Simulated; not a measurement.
Band-structure calculation of LaNi2P2 (part 1 of 2)

LaNi2P2 (5 atoms in the cell), computed with DFT PBE, spin-orbit coupling, plane waves, PAW.

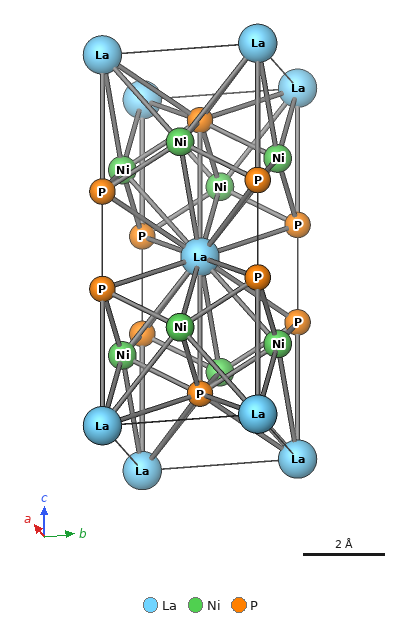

*The structure as given in the input (ball-and-stick view of the cell 2 times as large as that of the calculation, set on its symmetry axes, seen at an oblique angle).*

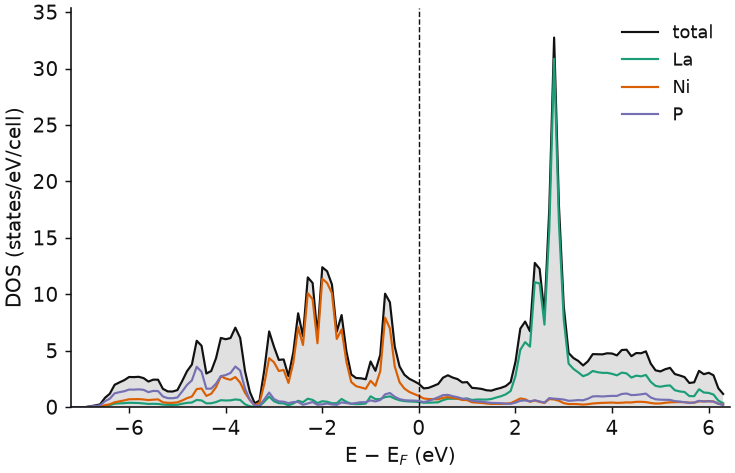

*Density of states (projected on Löwdin-orthogonalised atomic shells), with energies from the Fermi level.*

There are states at the Fermi level: a metal at this level of theory.

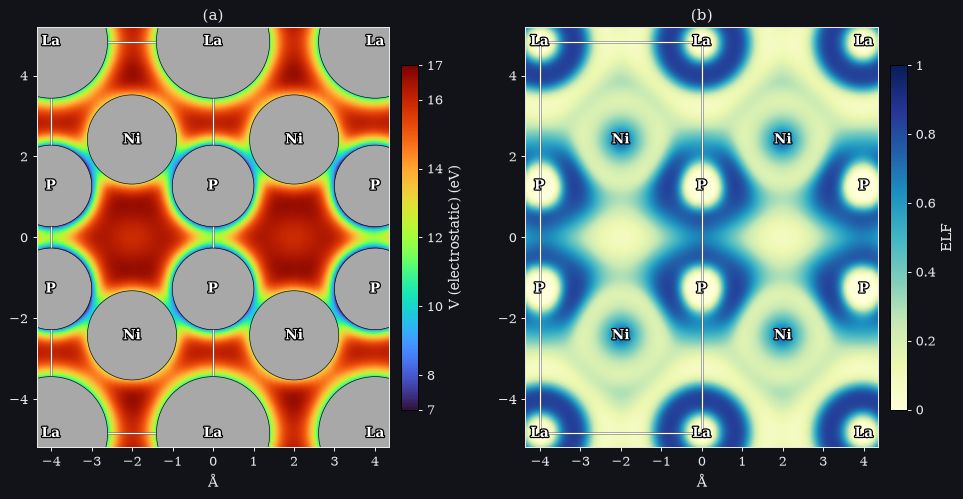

*(a) electrostatic potential energy of an electron; (b) electron localisation function on the (100) plane of the conventional cell. Grey discs, where drawn, cover atomic cores.*

Ni–P (2.31 Å): the ELF is about 0.45 at the midpoint. La–Ni (3.14 Å): the ELF is about 0.15 at the midpoint; no shared electron pair. La–P (3.57 Å): the ELF is about 0.10 at the midpoint (no shared pair; the contact is polar). The strong features right at La and Ni lie inside the PAW spheres (semicore, d or f shells) and say nothing about bonding. Outside the cores the potential energy rises away from the atoms and is highest about 1.7 Å from the nearest atoms; outside the discs it spans about 9 eV, and its zero is arbitrary. The fields are those of the smooth PAW valence density.

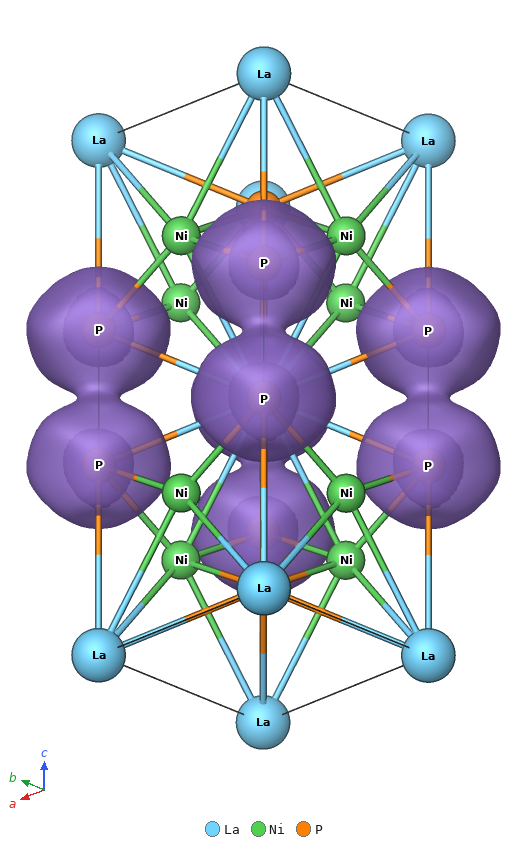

*Isosurface of the ELF at 0.6 (purple), seen at an oblique angle. Core shells and regions of very low density are left out. Sticks mark near contacts. The outline is the cell set on symmetry axes.*

Along the contacts the grid gives the following. Ni–P (2.31 Å): the ELF is about 0.45 at the midpoint. La–P (3.11 Å): the ELF peaks at about 0.75 in the valence shell of P, 0.9 Å from its nucleus, and drops to about 0.15 between the two atoms (a polar contact without a shared pair, in a metal).

These pictures come from the run below.

**Input**
```yaml
crystal:
  lattice:
    - [-2.0038738505, 2.0038738505, 4.8406806595]
    - [2.0038738505, -2.0038738505, 4.8406806595]
    - [2.0038738505, 2.0038738505, -4.8406806595]
  atoms:
    - { symbol: La, position: [0.0, 0.0, 0.0] }
    - { symbol: Ni, position: [0.75, 0.25, 0.5], spin: 0.05, spin_axis: [0.0, 0.0, 1.0] }
    - { symbol: Ni, position: [0.25, 0.75, 0.5], spin: 0.05, spin_axis: [0.0, 0.0, 1.0] }
    - { symbol: P, position: [0.3685924343, 0.3685924343, 0.0] }
    - { symbol: P, position: [0.6314075657, 0.6314075657, 0.0] }
basis:
  ecutwfc: 420
  ecutrho_ratio: 4
kpoints:
  mp_grid: { grid: [10, 10, 10] }
  band_path:
    path:
      - [[0.0, 0.0, 0.0], [0.0, 0.0, 0.5], [0.25, 0.25, 0.25], [0.0, 0.5, 0.0], [0.0, 0.0, 0.0], [0.5, 0.5, -0.5], [0.29284182, 0.70715818, -0.29284182]]
      - [[-0.29284182, 0.29284182, 0.29284182], [0.0, 0.0, 0.0]]
      - [[0.0, 0.0, 0.5], [-0.08568364, 0.08568364, 0.5]]
      - [[0.5, 0.5, -0.08568364], [0.5, 0.5, -0.5]]
    npoints: 10
hamiltonian:
  xc: pbe
scf:
  occupations: { method: gaussian, width: 0.05 }
  lower_state_search: "off"
  n_extra_bands: 43
output:
  forces: true
  stress: true
  eigenvalues: true
  populations: true
  hubbard: { sites: [{ species: La, l: f }] }
  dos: { projected: true, de: 0.02, nscf_kmesh: { grid: [15, 15, 15] } }
  bader: false
  write_density: true
  write_potential: true
  elf: true
  volumetric_format: npy
magnetization:
  noncollinear: true
  spin_orbit: true
checkpoint:
  read: start.run
  write: ck
  compress: false
  write_wavefunctions: false
  write_every: 100000
```

Launched with:
```bash
dft run input.yaml --threads 4 --pin off --max-ram 8192MiB --backend cpu --events-out ev --progress --plain --runs-dir out
```

**Output**
```
Warning: output.stress: scf.convergence.dr2_threshold = 1e-7 eV (the SCF's general default) is looser than the 5e-10 eV advised for a printed stress (1e-10 eV for each atom of the cell: 5). What an SCF threshold leaves in a stress goes as its square root, and in the free energy as the threshold itself, and one threshold admits the most on a small cell: of the crystals measured, under no hybrid functional and no lock of the moments, on runs that ended without the residual-converged pass, on stresses that held no estimate of that error, the worst erred by over 100 MPa in a component at 1e-7 eV an atom and by under 5 at 1e-10. Set scf.convergence.dr2_threshold to 5e-10 eV or tighter. The threshold is an SCF's pass mark: one that does not reach it within its budget of iterations ends unconverged, or closes short of it on a stop that the run arms, and scf.convergence.dr2_threshold's page says what that costs each kind of run
La: projections on atomic orbitals take those of the free atom [Kr 4d10] 4f0 5s2 5p6 5d1 6s2, of charge +0.00 (hamiltonian.pseudopotentials.projection_atoms); the dataset's partial waves leave at most 8.5e-6 of an orbital's norm unspanned inside its sphere
scf.n_extra_bands = 43 over 57 filled bands (N_el = 57.0): the run solves 100 bands
Engine: dft, x86_64-unknown-linux-gnu
Pseudopotentials: kind: paw_fr
Pseudopotential: La, paw_fr, valence charge 11, recommended cutoff 420 eV (normal), La.paw#standard-fr
Pseudopotential: Ni, paw_fr, valence charge 18, recommended cutoff 420 eV (normal), Ni.paw#standard-fr
Pseudopotential: P, paw_fr, valence charge 5, recommended cutoff 420 eV (normal), P.paw#standard-fr
Functional definition: PBE
  parameter kappa = 0.804
  parameter beta = 0.06672455060314922
  exchange = pbe_x(kappa = kappa, mu = beta*pi^2/3)
  correlation = pbe_c(beta = beta)
Crystal: 5 atoms, lattice volume = 77.751 Å³
Basis set: ecut = 420 eV, 1509 PW (Γ), exchange–correlation on 80×80×80 points (8 copies of the dense FFT grid, shifted against one another)
Bands: 100, of which v1, the nominal top of the filled ones, is band 57 counted from 1 (56 counted from 0)
Symmetry: 8 space group operations + 8 with time reversal
Magnetic group: BNS 139.537 (UNI 1197), of the structure as read, at distance tolerance 4.3e-5 Å
k-points: 102 of 1000 (time reversal used)
Projection manifold: j_resolved (fully-relativistic pseudo-atomic orbitals)
Non-local potential: La, projectors of the file, l = 0: 3, l = 1: 4, l = 2: 4, l = 3: 6
Non-local potential: Ni, projectors of the file, l = 0: 3, l = 1: 4, l = 2: 6, l = 3: 2
Non-local potential: P, projectors of the file, l = 0: 2, l = 1: 4, l = 2: 4
PAW form: soft (Blöchl's): semilocal exchange-correlation on the pseudo side does not see the compensation charge
PAW one-centre angular grid: La, 590 points (default); XC on 64 Gauss nodes
PAW one-centre angular grid: Ni, 590 points (default); XC on 64 Gauss nodes
PAW one-centre angular grid: P, 110 points (default); XC on 64 Gauss nodes
Initial density: read from a saved state, or passed on in memory by an earlier SCF of this step, an earlier step, the calling program or the single point that the run made first
Starting moments: Σ|m| = 0.1 μB on 2 of 5 sites; this step starts from the density that it was given
Initial wavefunctions: pseudopotential atomic-orbital guess
Functional: x = pbe(κ = 0.804, μ = 0.2195149727645171), c = pbe(β = 0.06672455060314922)
iter 1 solved again at ethr=5.35e-7 eV; its pass at ethr=3.10e-3 eV (dr2=3.05e-4 eV) is discarded
```

The run behind this (5 atoms in its input, 3 SCF iterations) took 6.9 min of wall time on 4 threads of Intel Xeon at 2.5 GHz (Skylake/Cascade Lake), with a peak memory of 2.8 GiB. The host was shared, so the time is rough. The program was a development build.
